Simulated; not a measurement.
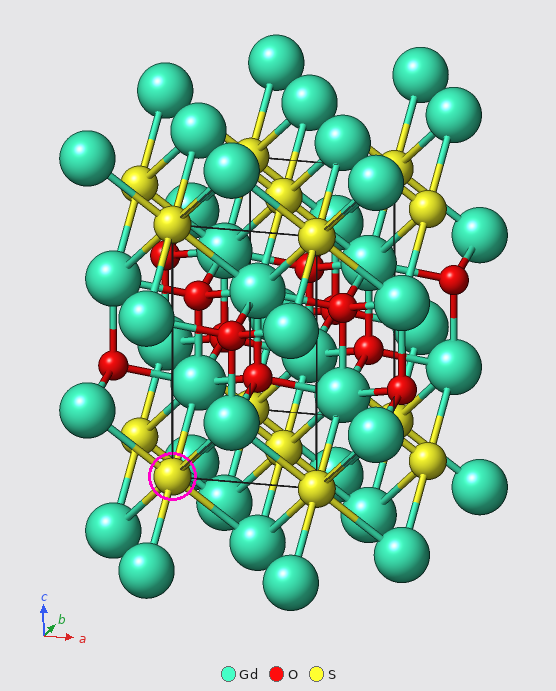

The image is a ball-and-stick drawing of a crystal, viewed slightly off an axis. Lines trace the edges of the unit cell. Atoms outside the box are added where they are bonded to one inside.

Bonds are drawn for Gd–O up to 2.95 Å, Gd–S up to 3.74 Å (cut-off distances).

The composition is Gd$_{2}$SO$_{2}$.

Question: Which atoms are bonded to O?

Answer: Four Gd in a distorted tetrahedral arrangement.

Question: Look at the ringed atom: what is it and what does it bond to?

Answer: It is a sulfur atom, bonded to six Gd in a distorted octahedral arrangement.

Question: Is the bonded network molecular, chain-like, layered or three-dimensional?

Answer: The bonds build a three-dimensional framework.

The structure was taken from a structure type known for this compound. It was relaxed at fixed volume with DFT PBE, scalar-relativistic, plane waves, PAW.

Cost: the PBE fixed-volume relaxation behind this (10 atoms in its input) took 2 min of wall time on 4 threads of Arm Neoverse V1, with a peak memory of 1.3 GiB. The host was shared, and the program was a development build.
